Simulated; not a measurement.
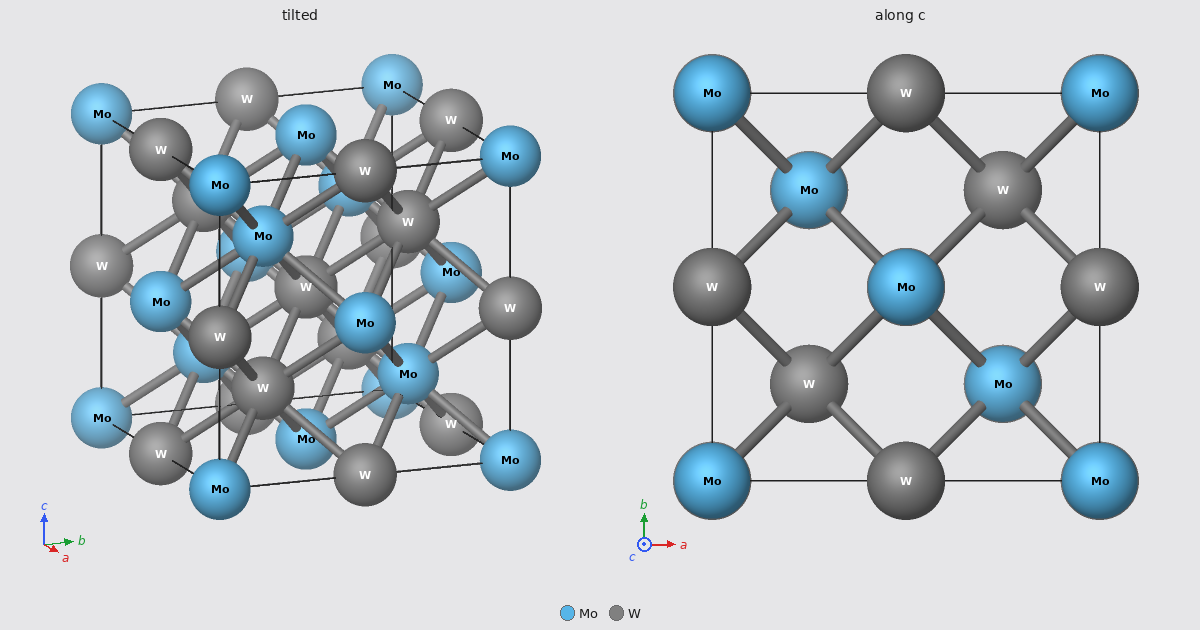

A ball-and-stick rendering, viewed slightly off an axis and along the c axis. The outline marks the conventional unit cell.

MoW, space group Fd-3m (No. 227), a = 6.345 Å, b = 6.345 Å, c = 6.345 Å, α = 90.00°, β = 90.00°, γ = 90.00°. The structure comes from a random cell made by a generator, so it need not be a real form of the compound. Earlier steps of the study, as a rule a relaxation of our own, may have changed the cell and positions, so they can lie some per cent off the listed ones. It was run through an electronic-structure code as a DFT input.

This one geometry was computed with an electronic-structure code (DFT, plane waves, PAW) at three levels of theory: r2SCAN, LDA and PBE.

Question: Which level gives the highest pressure at this volume, and what does that say about its equilibrium volume?

Answer: Highest: PBE (0.0 GPa), which points to the largest equilibrium volume. Lowest, with the smallest volume: LDA (-13.3 GPa). Levels within 0.5 GPa of each other can't be told apart.

Question: How does the band gap change with the level of theory?

Answer: All levels give a metal.

Question: Collect the results in a table.

Answer:
| level | cutoff (eV) | k-mesh of the run's cell | gap (eV) | pressure (GPa) |
| --- | --- | --- | --- | --- |
| r2SCAN | 500 | 12×12×12 | metal | -3.3 |
| LDA | 420 | 12×12×12 | metal | -13.3 |
| PBE | 420 | 12×12×12 | metal | 0.0 |

Gaps are taken on the k-mesh, the band path or extra points of each run.

Wall-clock times with 4 atoms in the input: LDA single point, 1.9 min; PBE single point, 2.3 min; r2SCAN single point, 2.8 min. They ran on one thread of Intel Xeon at 2.5 GHz (Skylake/Cascade Lake). Launch command: `dft run input.yaml --threads 1 --pin off --max-ram 2560MiB --backend cpu --events-out ev --progress --plain --runs-dir out`. This isn't a like-for-like benchmark. The hosts were shared, so the times are rough. The program was a development build.
